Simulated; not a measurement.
System: antifluorite-type Cu2S, space group Fm-3m, 3 atoms in the primitive cell, relaxed with r2SCAN; unstrained, cubic a = 5.529 Å. All lengths are scaled by the strain listed; symmetry fixes the atoms. Points keep the names and reduced coordinates of the unstrained primitive cell. Computed with an electronic-structure code: HSE06, built-in PAW set, no spin polarisation, no spin-orbit coupling, 6×6×6 k mesh, 420 eV cutoff, Fermi-Dirac smearing of 0.02 eV.

At 0 % the lowest conduction levels at the points plotted lie 0.35 eV (Γ), 1.89 eV (L), 2.64 eV (X) and 3.11 eV (U) above the valence top at Γ.

### How does each level move from −5.19 % to +4 %?

Γ falls by 0.52 eV, L falls by 0.34 eV, X rises by 0.30 eV and U rises by 0.21 eV. Straight lines through the points have slopes of −57 at Γ, −37 at L, +33 at X and +24 at U (meV for each 1 % of strain). The lowest is the one at Γ, over the whole range, so among these points the gap stays direct.

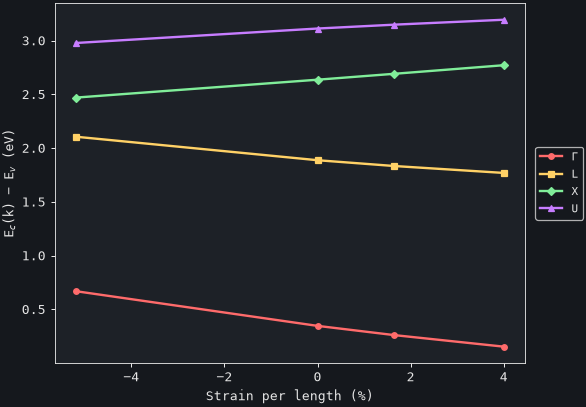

Lowest conduction level at each named k point, counted from the valence-band top at Γ. The names follow the standardised cell of this lattice; in reduced coordinates of the cell that was run, L is (0.5, 0.5, 0.5), X is (0.5, 0, 0.5) and U is (0.625, 0.25, 0.625).

| strain | Γ (eV) | L (eV) | X (eV) | U (eV) |
| --- | --- | --- | --- | --- |
| −5.19 % | 0.67 | 2.11 | 2.47 | 2.98 |
| 0 % | 0.35 | 1.89 | 2.64 | 3.11 |
| +1.65 % | 0.26 | 1.83 | 2.69 | 3.15 |
| +4 % | 0.15 | 1.77 | 2.77 | 3.19 |

The k mesh is thin for exact exchange. The PAW data sets were made with another functional. The cell was built by a generator and needn't be a form met in nature.

Time and hardware: 4 timed runs behind this (HSE06 single point; inputs of 3 atoms) took 18 s to 2.4 min of wall time each, on 2 to 4 threads of Intel Xeon 6975P-C (Granite Rapids), where recorded. Some hosts were shared, and the program was a development build.
